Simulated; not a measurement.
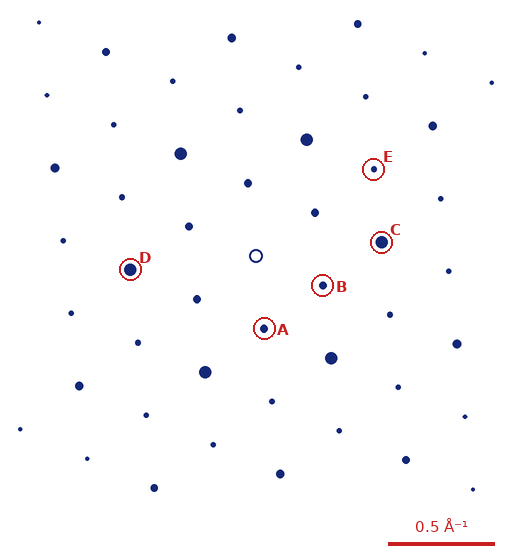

Computed electron diffraction pattern, 120 kV, single scattering only, B = 0.5 Å². The zone axis points towards the electron source and the pattern is seen from the source side.

Sn, space group P6_3/mmc (No. 194), a = 3.326 Å, c = 10.998 Å (hexagonal axes). Structure: the end point of a relaxation with the program, DFT, PBEsol, plane waves (420 eV) with PAW, scalar-relativistic; the starting structure was generated, so it need not be a known form of this composition.

```csv
atom,site,symmetry,x,y,z
Sn,2a,-3m.,0.0000,0.0000,0.0000
Sn,2c,-6m2,0.3333,0.6667,0.2500
```

Spot A is indexed -1 0 0 and spot B 0 -1 0.

### What are the indices of the remaining marked spots?

C = −A + 2B = 1 -2 0 (d = 1.663 Å). D = A − 2B = -1 2 0 (d = 1.663 Å). E = −2A + 2B = 2 -2 0 (d = 1.440 Å).

### Find the zone axis.

The cross product of A and B is parallel to [001]; every spot obeys hu + kv + lw = 0.

Run time: the PBEsol relaxation behind this (4 atoms in its input) took 14 s (wall time) on 2 threads (processor not recorded). The program was a development build.
